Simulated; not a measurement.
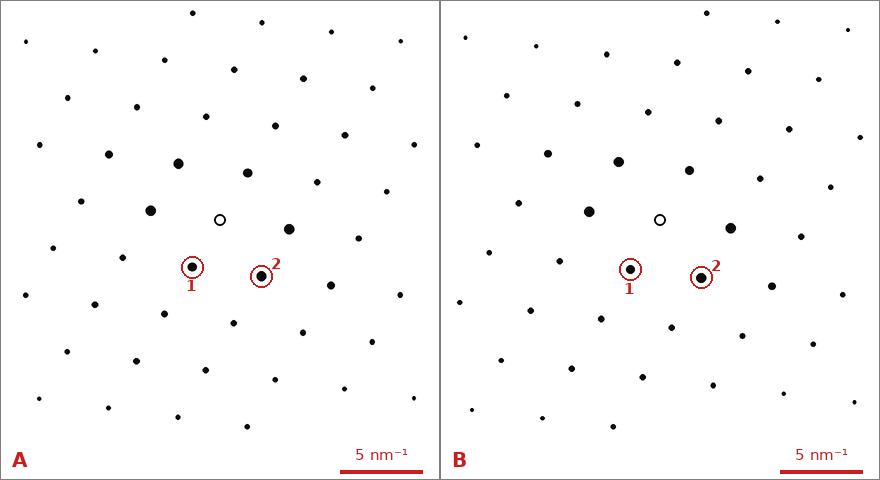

Kinematic electron diffraction patterns (120 kV, B = 0.5 Å², same scale) along [101] of the run's own cell, for the start and the end of one relaxation of GdB2 with DFT PBEsol, scalar-relativistic, plane waves, PAW. k mesh 12×12×10. The start is a known structure type, and the relaxation ends in the nearest stationary point of its symmetry, not necessarily the ground state. Spot 1 is 0 -1 0 and spot 2 is 1 -1 -1 in both.

Start structure:

```
CELL_PARAMETERS angstrom
3.44294 0.00000 0.00000
-1.72147 2.98168 0.00000
0.00000 0.00000 3.72789
ATOMIC_POSITIONS crystal
Gd 0.00000 0.00000 0.00000
B 0.33333 0.66667 0.50000
B 0.66667 0.33333 0.50000
```

### Which pattern belongs to the start structure, and which to the relaxed one?

A is the start: its cell gives d(1) = 2.982 Å, d(2) = 2.328 Å and an angle of 67.0°. B is the relaxed structure, with d(1) = 2.827 Å (-5.2 %), d(2) = 2.290 Å (-1.7 %) and 66.1°.

### Summarise the relaxation behind the change.

The volume changed by -5.8 % to 12.01 Å³ an atom; the fractional coordinates hardly changed; the space group stayed P6/mmm (No. 191); the free energy fell by 73 meV an atom. Relaxed cell: a = 3.264 Å, b = 3.264 Å, c = 3.906 Å, α = 90.00°, β = 90.00°, γ = 120.00°.

Time and hardware: the PBEsol cell relaxation behind this (3 atoms in its input) took 16 s on 4 threads of Intel Xeon 6975P-C (Granite Rapids), with a peak memory of 0.52 GiB. Launch command: `dft run input.yaml --threads 4 --pin off --max-ram 8192MiB --backend cpu --events-out ev --progress --plain --runs-dir out`. The host was shared, and the program was a development build.
